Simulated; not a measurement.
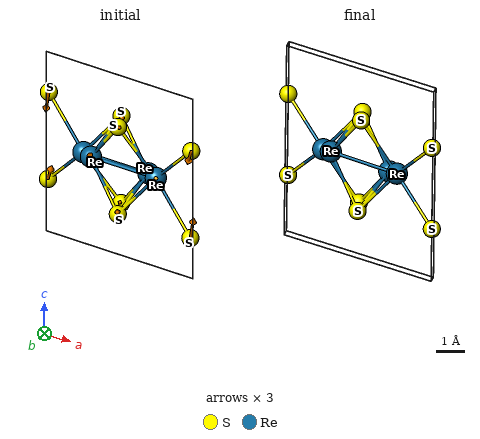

The structure of solid ReS₂ (a generated structure, set up in P-1) before (left) and after (right) a relaxation, at one scale. The orange arrows give the displacements (the part carried along by the change of the cell is left out), magnified 3 times.

A ball-and-stick model of the cell of the calculation, reduced to other axes, seen along the b axis. Lengths and directions refer to the drawn axes.

The start is a swapped structure.

All numbers below come from DFT, PAW plane waves, r2SCAN. (plane-wave cutoff 500 eV; k-point mesh 3 × 4 × 3; occupations fermi dirac; smearing width 0.1 eV; mesh shifted by (0, 0, 0.5); no spin polarisation; cell and atoms relaxed; force threshold 0.03 eV/Å; at most 80 steps)

Question: Summarise the run.

Answer: The energy falls by 1.211 eV per cell of the calculation in 6 accepted moves (7 points after the start). The largest force component goes from 2.8 to 0.0017 eV/Å. The pressure goes from 1.95 to 0.00 GPa. The SCF was repeated once at an unchanged geometry on a basis and grid sized afresh for the cell, which shifted the energy by 3.0 meV per cell of the calculation at most. The largest moves relative to the cell, 0.33 Å, are those of S atoms. By element the largest moves are S 0.33 Å, Re 0.10 Å. The volume changes by +6.7 %, with a 6.349 → 6.386 Å (+0.6 %), b 6.459 → 6.543 Å (+1.3 %), c 6.470 → 6.830 Å (+5.6 %), α 91.8° → 94.3°, β 104.9° → 103.0°, γ 118.9° → 119.8°. Near-neighbour distances that change, for instance: Re–Re 2.544 → 2.696 Å, Re–S 2.562 → 2.448 Å, Re–S 2.516 → 2.416 Å, Re–S 2.256 → 2.349 Å. Bond angles that change, for instance: Re–S–Re 89.2° → 95.6°, Re–S–Re 88.0° → 93.8°, Re–S–Re 67.9° → 72.2°. The space group stays P-1 (No. 2).

Time and hardware: the run behind this (12 atoms in its input) took 2.2 min of wall time on 2 threads (processor not recorded). Launch command: `dft run input.yaml --threads 2 --pin off --max-ram 3584MiB --backend cpu --events-out ev --progress --plain --runs-dir out`. The program was a development build.
